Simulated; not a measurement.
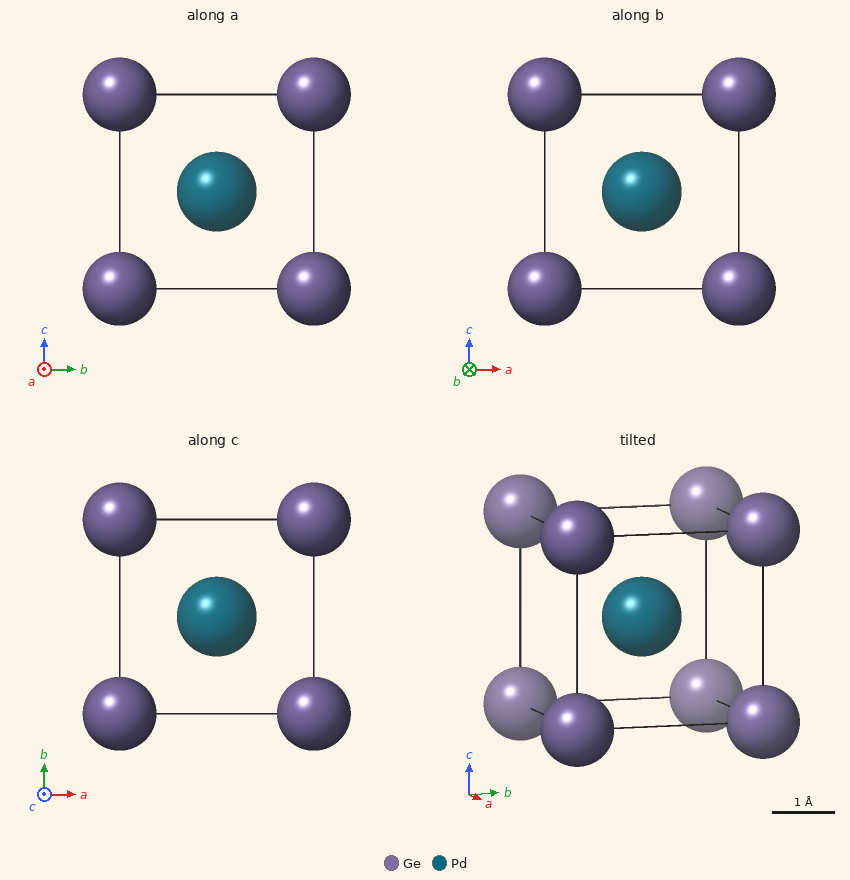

The image is a spheres-only drawing of a crystal, viewed along the a axis, along the b axis, along the c axis and slightly off an axis. The wireframe shows the conventional unit cell.

Lattice parameters: a = 3.173 Å, b = 3.173 Å, c = 3.173 Å, α = 90.00°, β = 90.00°, γ = 90.00°.

> Reconstruct the structure as a table of Wyckoff sites.

Space group Pm-3m (No. 221).
```csv
atom,site,x,y,z
Ge,1a,0.0000,0.0000,0.0000
Pd,1b,0.5000,0.5000,0.5000
```

Source of the structure: a structure type filled with these elements by a generator (whether the compound takes this form wasn't checked). Earlier steps of the study may have refined or changed the cell and positions. An electronic-structure calculation with the program was run on it.

The PBE single point behind this (2 atoms in its input) needed 2.2 s of wall time on one thread of Intel Xeon Platinum 8488C (Sapphire Rapids), with a peak memory of 0.35 GiB. The host was shared, so the time is rough. The program was a development build.
